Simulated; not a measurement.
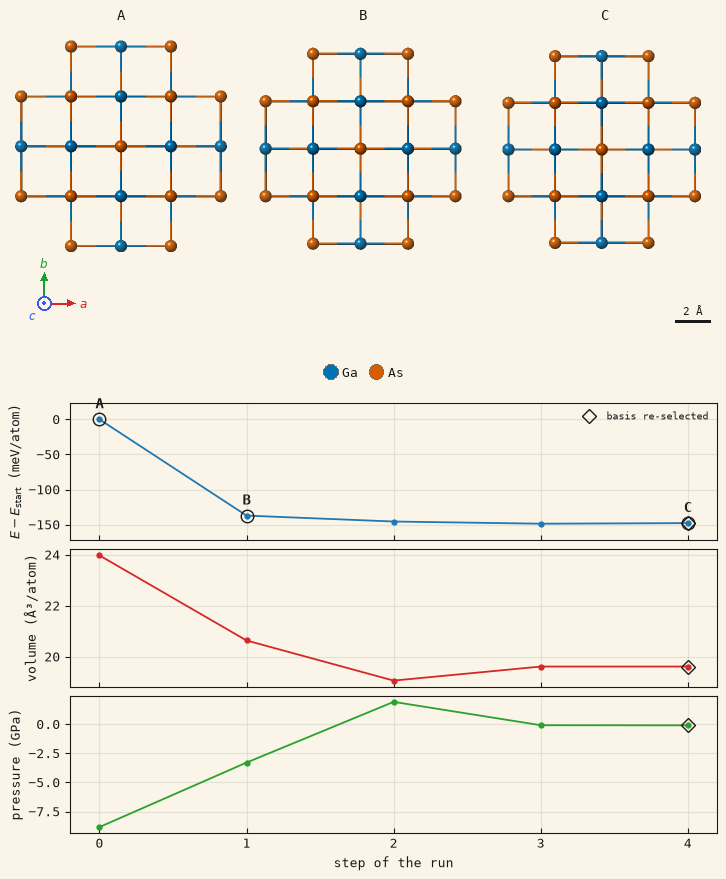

Frames of a relaxation of crystalline GaAs (built on the rock salt_225 type) (coarse preliminary run), marked on the history of the run. Style: ball-and-stick. Shown: the conventional cell (4 times the calculation's cell), along the c axis. Lengths and directions refer to the drawn axes.

Case: rock salt type (Fm-3m, No. 225).

Method: DFT PBE, scalar-relativistic, plane waves, PAW. Set-up: plane-wave cutoff 420 eV; k-point mesh 6 × 6 × 6; occupations gaussian; smearing width 0.1 eV; no spin polarisation; cell and atoms relaxed; force threshold 0.04 eV/Å; at most 70 steps.

What happens along the run?

The energy falls by 148 meV per atom in 3 accepted moves (4 points after the start). All forces vanish by symmetry, so only the cell relaxes. Pressure: −8.84 GPa at the start and −0.09 GPa at the end. At 1 point the geometry stayed and the basis and grid were re-selected for the new cell (energy shift of 0.9 meV per atom at most each time). The atoms keep their places relative to the cell (all moves are under 0.005 Å). The drawn cell changes as follows: a = b = c 5.767 → 5.394 Å (−6.5 %); the volume changes by −18.2 %. Near-neighbour distances that change, for instance: As–Ga 2.883 → 2.697 Å. The space group stays Fm-3m (No. 225). The run took 5.4 s on 1 thread of Arm Neoverse V2, with other jobs on the host, peak memory 0.31 GiB. Energy changes below include the shifts from bases selected anew. From step 0 to 1: volume −13.9 %, energy −137 meV per atom. From step 1 to 4: volume −5.0 %, energy −10.7 meV per atom.

```json
{"step": "0", "E − E(0), meV/atom": "0.00", "pressure, GPa": "-8.84", "volume, Å³/atom": "23.974", "note": ""}
{"step": "1", "E − E(0), meV/atom": "-137.14", "pressure, GPa": "-3.29", "volume, Å³/atom": "20.636", "note": ""}
{"step": "2", "E − E(0), meV/atom": "-145.59", "pressure, GPa": "1.92", "volume, Å³/atom": "19.062", "note": ""}
{"step": "3", "E − E(0), meV/atom": "-148.69", "pressure, GPa": "-0.08", "volume, Å³/atom": "19.613", "note": ""}
{"step": "4", "E − E(0), meV/atom": "-147.83", "pressure, GPa": "-0.09", "volume, Å³/atom": "19.613", "note": "same geometry, new basis"}
```
